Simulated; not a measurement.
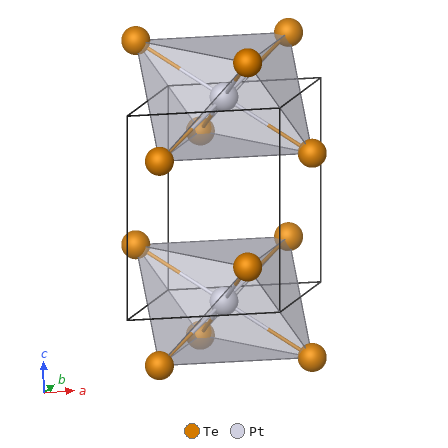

System: Te₂Pt, space group P-3m1 (No. 164) (cell built by us, not taken from a database). The picture shows the cell.

The given structure:
```yaml
crystal:
  lattice:
    - [3.53795, -2.04456, 0.15348]
    - [3.53795, 2.04456, 0.15348]
    - [-0.23356, 0.00000, 5.38203]
  atoms:
    - { symbol: Te, position: [0.83333, 0.83333, 0.25282] }
    - { symbol: Te, position: [0.16667, 0.16667, 0.74718] }
    - { symbol: Pt, position: [0.50000, 0.50000, 0.00000] }
```

How it was computed, with an electronic-structure code: harmonic phonon frequencies at the irreducible points of a q mesh with atoms at rest in the given cell, q in fractions of the reciprocal cell vectors, no long-range term at q = 0, imaginary frequencies are negative, the first points where there are many; plane waves with PAW datasets. Level: PBE, no spin polarisation.

| setting | value |
| --- | --- |
| wave cutoff | 420 eV |
| k mesh | 10×10×6 |
| occupations | Gaussian |
| smearing width | 0.01 eV |
| pressure | 0 GPa |
| phonon method | linear response |
| q mesh | 2×2×1 |

What does the calculation give for the phonon frequencies at several wave vectors (in fractions of the reciprocal vectors of the given cell)?

No frequency is imaginary, so the structure is stable to these displacements at the wave vectors computed. The highest mode among the wave vectors computed lies at 164.0 cm⁻¹, at (0 −0.5 0).

```
           at  frequency (cm⁻¹)
      (0 0 0)               0.0
      (0 0 0)               0.0
      (0 0 0)               0.0
      (0 0 0)             111.7
      (0 0 0)             111.7
      (0 0 0)             148.8
      (0 0 0)             157.1
      (0 0 0)             162.0
      (0 0 0)             162.0
   (0 -0.5 0)              74.8
   (0 -0.5 0)              76.2
   (0 -0.5 0)              93.7
   (0 -0.5 0)             109.2
   (0 -0.5 0)             112.0
   (0 -0.5 0)             139.4
   (0 -0.5 0)             144.9
   (0 -0.5 0)             156.8
   (0 -0.5 0)             164.0
(-0.5 -0.5 0)              74.8
(-0.5 -0.5 0)              76.2
(-0.5 -0.5 0)              93.7
(-0.5 -0.5 0)             109.2
(-0.5 -0.5 0)             112.0
(-0.5 -0.5 0)             139.4
(-0.5 -0.5 0)             144.9
(-0.5 -0.5 0)             156.8
(-0.5 -0.5 0)             164.0
```

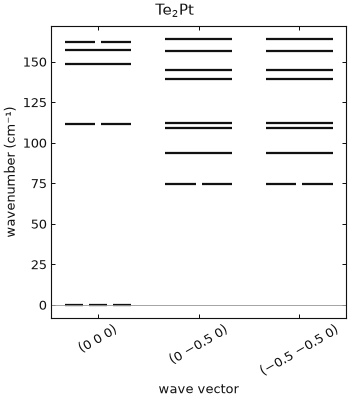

Imaginary frequencies are drawn as negative.

Note: levels loosely converged; metal sensitive to the k mesh; narrow smearing for a metal.

Timing: the PBE phonon run behind this needed 7.8 min of wall time on one thread of Intel Xeon 6975P-C (Granite Rapids), with a peak memory of 1.8 GiB. The command was `dft run input.yaml --threads 1 --pin off --max-ram 2560MiB --backend cpu --events-out ev --progress --plain --runs-dir out`. The host was shared, and the program was a development build.
